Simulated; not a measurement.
**HfSiO₄: density, localisation and related maps**

The calculation's input:

```
crystal:
  lattice:
    - [4.656321174, 0.0, 0.1061079922]
    - [0.0, 4.8555151531, 0.0]
    - [-0.6918792866, 0.0, 5.1638224653]
  atoms:
    - { symbol: Hf, position: [0.2870940542, 0.2184963093, 0.7258267317] }
    - { symbol: Si, position: [0.7609563764, 0.7073758787, 0.7992927985] }
    - { symbol: Si, position: [0.7609563764, 0.2926241213, 0.2992927985] }
    - { symbol: Hf, position: [0.2870940542, 0.7815036907, 0.2258267317] }
    - { symbol: O, position: [0.4533029345, 0.5766163213, 0.8957896885] }
    - { symbol: O, position: [0.5520127818, 0.9207391367, 0.578963039] }
    - { symbol: O, position: [0.5520127818, 0.0792608633, 0.078963039] }
    - { symbol: O, position: [0.4533029345, 0.4233836787, 0.3957896885] }
    - { symbol: O, position: [0.0257436334, 0.0648295663, 0.3836410706] }
    - { symbol: O, position: [0.9208902196, 0.5232260599, 0.1164866718] }
    - { symbol: O, position: [0.9208902196, 0.4767739401, 0.6164866718] }
    - { symbol: O, position: [0.0257436334, 0.9351704337, 0.8836410706] }
kpoints:
  mp_grid: { grid: [6, 6, 6] }
  band_path:
    path:
      - [0.0, 0.0, 0.0]
      - [0.0, 0.5, 0.0]
      - [0.0, 0.5, 0.5]
      - [0.0, 0.0, 0.5]
      - [-0.5, 0.0, 0.5]
      - [-0.5, 0.5, 0.5]
      - [-0.5, 0.5, 0.0]
      - [-0.5, 0.0, 0.0]
      - [0.135417, 0.0, -0.083333]
    npoints: 1
hamiltonian:
  xc: pbe
scf:
  occupations: { method: fixed }
  n_extra_bands: 14
magnetization:
  noncollinear: true
  spin_orbit: true
output:
  forces: true
  stress: true
  eigenvalues: true
  write_density: true
  write_potential: true
  elf: true
  volumetric_format: npy
```

Below, planes, directions and counts refer to the conventional cell (a = 4.66 Å, b = 4.86 Å, c = 5.21 Å, α = 90.00°, β = 96.33°, γ = 90.00°).

Space group Pc; a cell that goes back to a database of computed crystals (as listed there, or changed since), not necessarily the ambient phase; started from the monoclinic host prototype, which need not be the ambient phase; computed pressure about 7 GPa in this cell.

Level of theory: DFT, PBE with spin-orbit coupling, plane waves, PAW.

In a PAW calculation such maps are meaningful between the atoms, not at the nuclei.

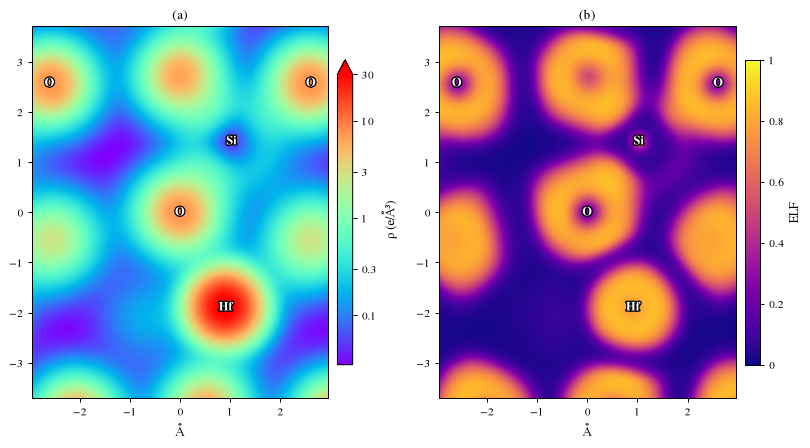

Figure 1. (a) valence charge density (pseudo); (b) ELF on the (11̄0) plane of the conventional cell.

What does the map show?

Atoms in the plane: Si, Hf and O.
Atoms just off the plane (O, 0.3 Å away) can leave unmarked features too.
Si–O (1.76 Å): ρ is about 0.96 e/Å³ halfway; the ELF peaks at about 0.85 between the atoms.
Between the atoms the lowest density in this plane is 0.03 e/Å³.
The features right at Hf lie inside the PAW spheres, where the map follows smoothed inner orbitals and isn't to be read closely.

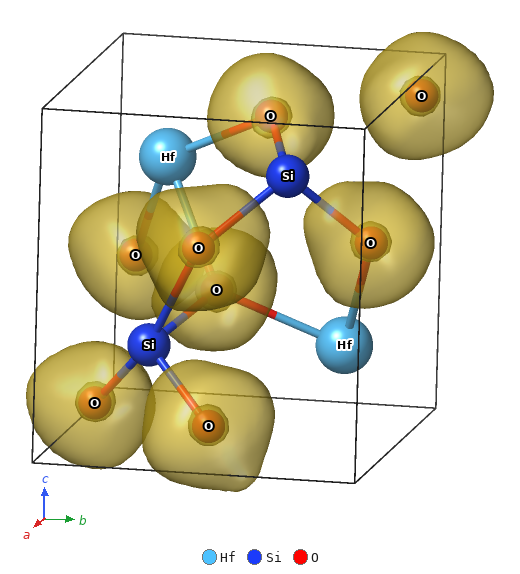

Figure 2. Isosurface of the ELF at 0.6 (yellow), seen slightly off an axis. Core shells and regions of very low density are left out. Sticks mark near contacts.

Identify the bonds, lone pairs and shells in this picture.

At this value the surface marks out eight regions on O in which the atom's valence shell and bonds are merged, counted in one cell of 12 atoms. Any copies at cell faces, edges or corners count once. Along the contacts the grid gives the following. Si–O (1.68 Å): the ELF peaks at about 0.85 between the atoms. Hf–O (2.06 Å): the ELF peaks at about 0.85 in the valence shell of O, 0.6 Å from its nucleus, and drops to about 0.20 between the two atoms; no shared electron pair shows on this line.

Metal or insulator at this level of theory?

It is gapped, with a Kohn–Sham gap of 4.2 eV at the computed k-points (the band edges may lie off the mesh, which would make the gap smaller).

Time and hardware: the run behind this (12 atoms in its input) took 26 s on one NVIDIA H100 GPU, with 2 threads of AMD EPYC 7R13 (Zen 3). The machine was shared with other jobs. The program was a development build.
